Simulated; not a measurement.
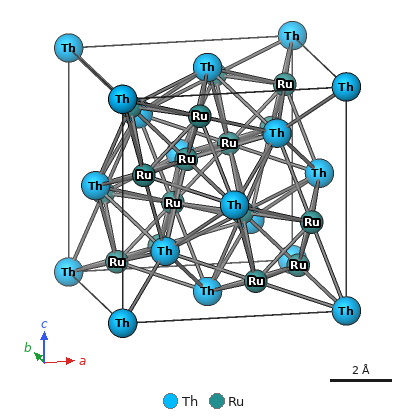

Shown here is a ball-and-stick view of the crystal, taken slightly off an axis. The conventional unit cell is outlined; an atom on or near a face, edge or corner is repeated at each equivalent position.

ThRu₂, cubic Laves phase (C15, MgCu₂ type), space group Fd-3m (No. 227), a = 7.669 Å, b = 7.669 Å, c = 7.669 Å, α = 90.00°, β = 90.00°, γ = 90.00°. The structure comes from a structure type known for this compound. Earlier steps of the study may have refined or changed the cell and positions. A calculation with the program used it as input.

This one geometry was computed with an electronic-structure code (DFT, plane waves, PAW) at five levels of theory: PBEsol, PBE with spin-orbit coupling, r2SCAN, PBE and LDA.

### Which level gives the highest pressure at this volume, and what does that say about its equilibrium volume?

Highest: PBE with spin-orbit coupling (0.0 GPa) and PBE (0.0 GPa), which points to the largest equilibrium volume. Lowest, with the smallest volume: LDA (-10.5 GPa). Levels within 0.5 GPa of each other can't be told apart.

### How does the band gap change with the level of theory?

All levels give a metal.

### Collect the results in a table.

| level | cutoff (eV) | k-mesh of the run's cell | gap (eV) | pressure (GPa) |
| --- | --- | --- | --- | --- |
| PBEsol | 420 | 8×8×8 | metal | -6.9 |
| PBE with spin-orbit coupling | 420 | 8×8×8 | metal | 0.0 |
| r2SCAN | 500 | 8×8×8 | metal | -2.4 |
| PBE | 420 | 8×8×8 | metal | 0.0 |
| LDA | 420 | 8×8×8 | metal | -10.5 |

Gaps are taken on the k-mesh, the band path or extra points of each run.

Wall time of the runs with 6 atoms in the input: PBE single point, 2.1 s; LDA single point, 2.9 s; PBEsol single point, 2.9 s; r2SCAN single point, 7.2 s; PBE single point with spin-orbit coupling, 31 s. They ran on 4 threads of Arm Neoverse V2. Launch command: `dft run input.yaml --threads 4 --pin off --max-ram 8192MiB --backend cpu --events-out ev --progress --plain --runs-dir out`. This isn't a like-for-like benchmark. The hosts were shared, and the program was a development build.
